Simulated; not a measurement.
Given this structure, the input geometry of an electronic-structure calculation (not necessarily at equilibrium); the starting structure was generated, so it need not be a known form of this composition, written in its standard cell:

```cif
data_structure
_symmetry_space_group_name_H-M 'P 1'
_symmetry_Int_Tables_number 1
_cell_length_a 5.7800
_cell_length_b 5.7800
_cell_length_c 5.7800
_cell_angle_alpha 90.000
_cell_angle_beta 90.000
_cell_angle_gamma 90.000
_cell_volume 193.10
loop_
_atom_site_label
_atom_site_type_symbol
_atom_site_fract_x
_atom_site_fract_y
_atom_site_fract_z
_atom_site_occupancy
Mo1 Mo 0.00000 0.00000 0.00000 1
I1 I 0.50000 0.00000 0.00000 1
I2 I 0.00000 0.00000 0.50000 1
I3 I 0.00000 0.50000 0.00000 1
```

### Predict the [211] zone-axis pattern (120 kV, kinematic, B = 0.5 Å²).

The spots form a rectangular net whose two shortest vectors correspond to d = 4.09 Å and 3.34 Å, 90.0° apart. They are 0 -1 1 (weak) and -1 1 1. The pattern has symmetry 2mm. Reflections such as 2 -3 -1, 2 -1 -3, 0 3 -3 are allowed by the space group alone, but for these atoms absent or too weak to see.

Strongest reflections with d > 1.08 Å, one of each family (|F|² from tabulated Gaussian fits of the electron scattering factors, times a small damping for the curvature of the Ewald sphere):

```tsv
hkl	d (Å)	I (strongest = 100)
0 2 -2	2.044	100
1 -1 -1	3.337	70
2 -2 -2	1.669	64
1 0 -2	2.585	35
2 0 -4	1.292	34
1 1 -3	1.743	23
```

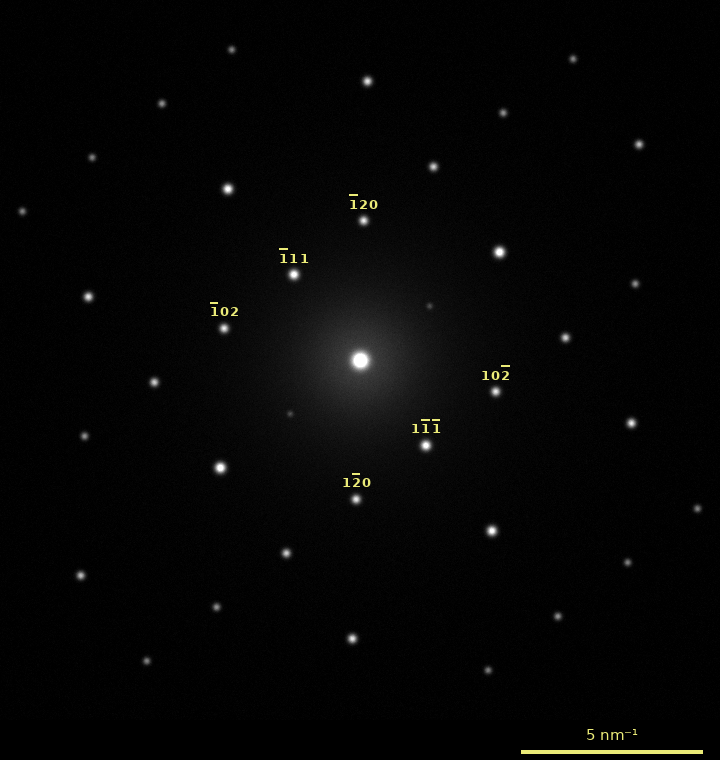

Calculated pattern, seen from the source side with [211] pointing towards the source.

Run time: the PBEsol single point behind this (4 atoms in its input) took 15 s on 4 threads (processor not recorded). The program was a development build.
